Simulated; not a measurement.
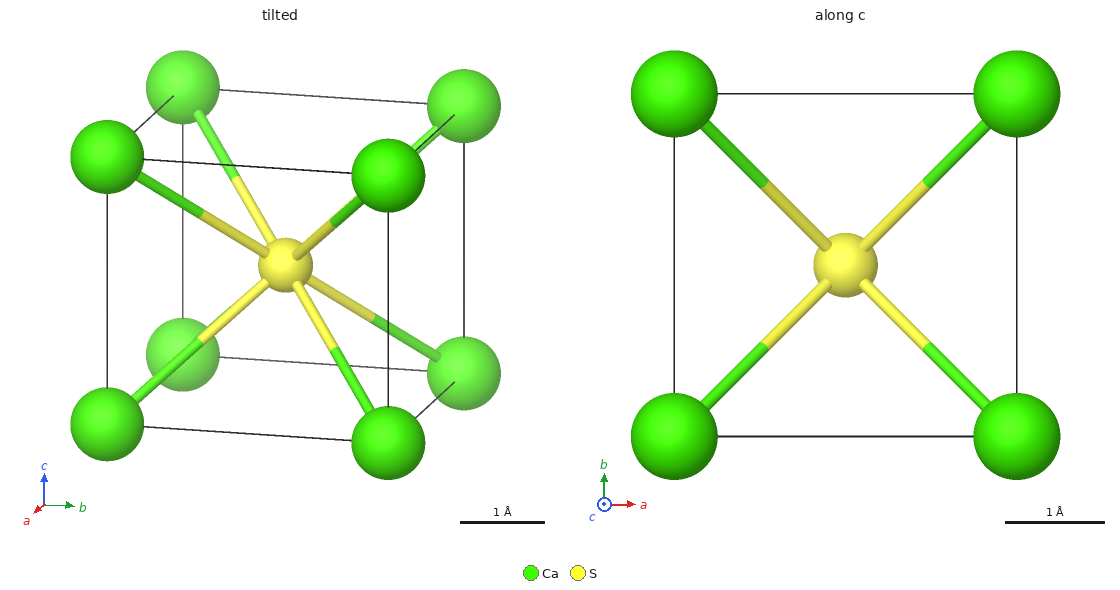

A ball-and-stick rendering, viewed slightly off an axis and along the c axis. One conventional unit cell is outlined, and atoms on its boundary appear in each equivalent place.

CaS, space group P4/mmm (No. 123), a = 3.477 Å, b = 3.477 Å, c = 3.296 Å, α = 90.00°, β = 90.00°, γ = 90.00°. The structure comes from a structure type filled with these elements by a generator (whether the compound takes this form wasn't checked). The cell was then strained or its atoms displaced on purpose. It was run through an electronic-structure code as a DFT input.

This one geometry was computed with an electronic-structure code (DFT, plane waves, PAW) at three levels of theory: PBE, r2SCAN and HSE06. It was relaxed with r2SCAN and then strained.

**How does the band gap change with the level of theory?**

PBE: a gap of 0.73 eV, direct; r2SCAN: a gap of 1.15 eV, direct; HSE06: a gap of 1.64 eV, direct.

**Collect the results in a table.**

| level | cutoff (eV) | k-mesh of the run's cell | gap (eV) | pressure (GPa) |
| --- | --- | --- | --- | --- |
| PBE | 420 | 8×8×8 | 0.73 | 4.4 |
| r2SCAN | 500 | 8×8×8 | 1.15 | 3.9 |
| HSE06 | 420 | 6×6×6 | 1.64 | 3.9 |

Gaps are taken on the k-mesh, the band path or extra points of each run.

Wall-clock times with 2 atoms in the input: PBE single point, 0.69 s; r2SCAN single point, 1.6 s; HSE06 single point, 14 s. They ran on 4 threads (processor not recorded). The times give a sense of scale, and aren't a controlled comparison. The program was a development build.
